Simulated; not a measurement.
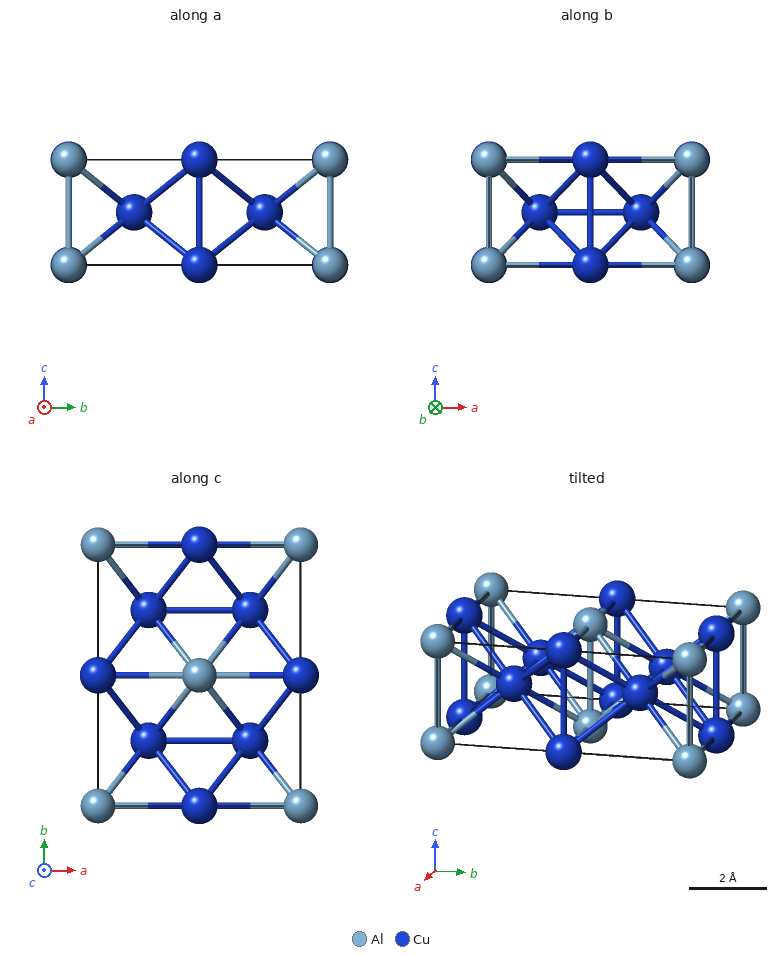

We look at a ball-and-stick model of the crystal along the a axis, along the b axis, along the c axis and slightly off an axis. The lines enclose the conventional unit cell; boundary atoms appear with their images.

Lattice parameters: a = 5.3238 Å, b = 6.8586 Å, c = 2.7653 Å, α = 90.000°, β = 90.000°, γ = 90.000°.

> Reconstruct the structure as a CIF with its space group and independent sites.

```cif
data_structure
_symmetry_space_group_name_H-M 'C m m m'
_symmetry_Int_Tables_number 65
_cell_length_a 5.3238
_cell_length_b 6.8586
_cell_length_c 2.7653
_cell_angle_alpha 90.000
_cell_angle_beta 90.000
_cell_angle_gamma 90.000
_cell_volume 100.97
loop_
_atom_site_label
_atom_site_type_symbol
_atom_site_symmetry_multiplicity
_atom_site_Wyckoff_symbol
_atom_site_fract_x
_atom_site_fract_y
_atom_site_fract_z
_atom_site_occupancy
Al1 Al 2 a 0.0000 0.0000 0.0000 1
Cu1 Cu 4 f 0.7500 0.7500 0.5000 1
Cu2 Cu 2 b 0.5000 0.0000 0.0000 1
```

Its origin is a structure type filled with these elements by a generator (whether the compound takes this form wasn't checked). Earlier steps of the study, as a rule a relaxation of our own, may have changed the cell and positions, so they can lie some per cent off the listed ones. It was the input of a calculation with the program.

Run time: the PBE single point behind this (8 atoms in its input) needed 15 s on one thread of Intel Xeon 6975P-C (Granite Rapids), with a peak memory of 0.64 GiB. Command: `dft run input.yaml --threads 1 --pin off --max-ram 2560MiB --backend cpu --events-out ev --progress --plain --runs-dir out`. The host was shared, so the time is rough. The program was a development build.
